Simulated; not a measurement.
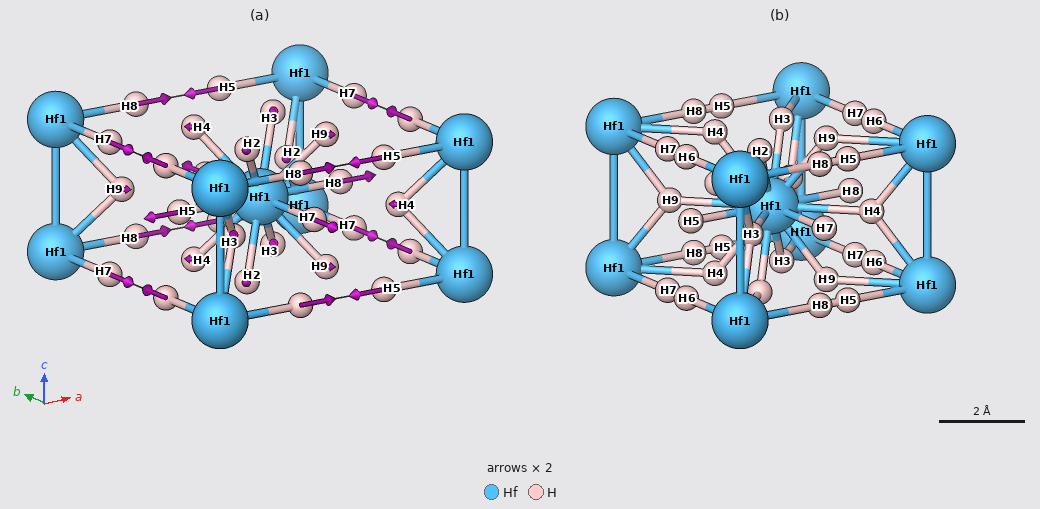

The structure of a crystal of HfH8 (a generated structure, set up in I4/mmm) (coarse preliminary run) before (left) and after (right) a relaxation, at one scale. The purple arrows give the displacements (the part carried along by the change of the cell is left out), magnified 2 times.

The picture is a ball-and-stick view of the conventional cell (2 times the calculation's cell), seen from a free direction. Lengths and directions refer to the drawn axes.

These are results of DFT PBE, scalar-relativistic, plane waves, PAW, not measurements. Set-up: plane-wave cutoff 420 eV; k-point mesh 6 × 6 × 6; occupations gaussian; smearing width 0.1 eV; no spin polarisation; cell and atoms relaxed; force threshold 0.04 eV/Å; at most 70 steps.

Summarise the run.

After 15 accepted moves (18 points after the start) the energy has fallen by 484 meV per atom. The largest force component goes from 0.83 to 0.015 eV/Å. The pressure goes from −17.10 to 0.00 GPa. The line search rejected the trial step at point 11 of the run, counted from 0. At 2 points the geometry stayed and the basis and grid were re-selected for the new cell (energy shift of 1.3 meV per atom at most each time). The largest moves relative to the cell, 0.51 Å, are those of H5, H6, H7 and H8. H5 goes along −a. Hf stays in place. Cell: a = b 6.934 → 5.318 Å (−23.3 %), c 3.245 → 3.468 Å (+6.9 %). Volume −37.2 %. Near-neighbour distances that change, for instance: H5–H8 2.368 → 0.793 Å, Hf1–H2 3.316 → 2.422 Å, Hf1–Hf1 3.245 → 3.468 Å, Hf1–H2 (another image) 2.270 → 2.190 Å. New near contacts form, among them: Hf1–H2 (3.32 → 2.42 Å), Hf1–H3 (3.32 → 2.42 Å), Hf1–H4 (3.32 → 2.42 Å), Hf1–H9 (3.32 → 2.42 Å). Bond angles that change, for instance: Hf1–H4–Hf1 91.3° → 104.7°. The space group stays I4/mmm (No. 139).

Timing: the PBE cell relaxation behind this (9 atoms in its input) took 2.4 min of wall time on one thread of Arm Neoverse N1, with a peak memory of 0.38 GiB. Launch command: `dft run input.yaml --threads 1 --pin off --max-ram 2560MiB --backend cpu --events-out ev --progress --plain --runs-dir out`. The host was shared, and the program was a development build.
